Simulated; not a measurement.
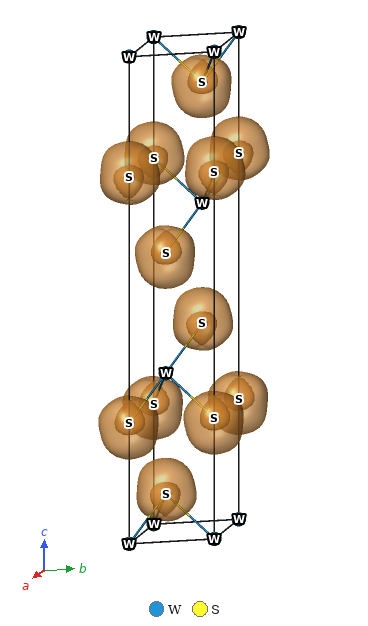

WS₂. Isosurface of the ELF at 0.7 (orange), seen at an oblique angle. Only the valence region is drawn (cores and ρ < 0.01 e/Å³ removed). Sticks mark near contacts.

Space group R-3m; started from the CdCl2 (3R octahedral) bulk prototype, which need not be the ambient phase; not relaxed (largest force 0.4 eV/Å).

Computed with DFT, HSE06, plane waves, PAW.

In a PAW calculation such maps are meaningful between the atoms, not at the nuclei.

> Where are the electrons localised?

The surface consists of six regions wrapped around S (the valence shell of each), counted in one cell of 9 atoms. Any copies at cell faces, edges or corners count once.

Values along some short contacts:
W–S (2.42 Å): the ELF peaks at about 0.85 in the valence shell of S, 0.8 Å from its nucleus, and is about 0.40 at the midpoint.

Run time: the HSE06 single point behind this (3 atoms in its input) needed 8.1 s of wall time on 4 threads of Arm Neoverse V2, with a peak memory of 0.81 GiB. The host was shared, and the program was a development build.
